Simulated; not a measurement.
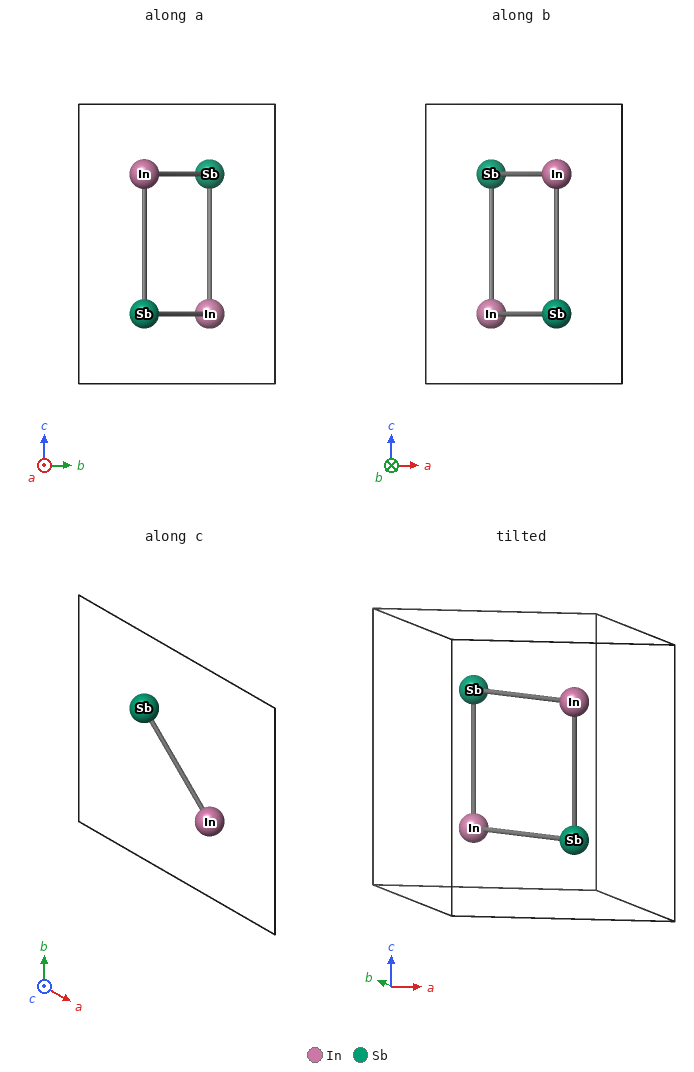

Drawn in the ball-and-stick manner and seen along the a axis, along the b axis, along the c axis and slightly off an axis. The wireframe shows the conventional unit cell.

Lattice parameters: a = 4.9994 Å, b = 4.9994 Å, c = 6.1706 Å, α = 90.000°, β = 90.000°, γ = 120.000°.

**Convert the drawing into a CIF in P1 with every atom of the cell.**

```cif
data_structure
_symmetry_space_group_name_H-M 'P 1'
_symmetry_Int_Tables_number 1
_cell_length_a 4.9994
_cell_length_b 4.9994
_cell_length_c 6.1706
_cell_angle_alpha 90.000
_cell_angle_beta 90.000
_cell_angle_gamma 120.000
_cell_volume 133.57
loop_
_atom_site_label
_atom_site_type_symbol
_atom_site_fract_x
_atom_site_fract_y
_atom_site_fract_z
_atom_site_occupancy
In1 In 0.3333 0.6667 0.2500 1
In2 In 0.6667 0.3333 0.7500 1
Sb1 Sb 0.6667 0.3333 0.2500 1
Sb2 Sb 0.3333 0.6667 0.7500 1
```

The structure comes from a structure type filled with these elements by a generator (whether the compound takes this form wasn't checked). The picture shows the end point of a geometry optimisation with the program, DFT, r2SCAN+rVV10, plane waves, PAW.

Timing: the r2SCAN+rVV10 relaxation behind this (4 atoms in its input) took 29 s (wall time) on 2 threads of AMD EPYC 7R13 (Zen 3), with a peak memory of 1.2 GiB. The command was `dft run input.yaml --threads 2 --pin off --max-ram 20275MiB --backend cpu --events-out ev --progress --plain --runs-dir out`. The host was shared, so the time is rough. The program was a development build.
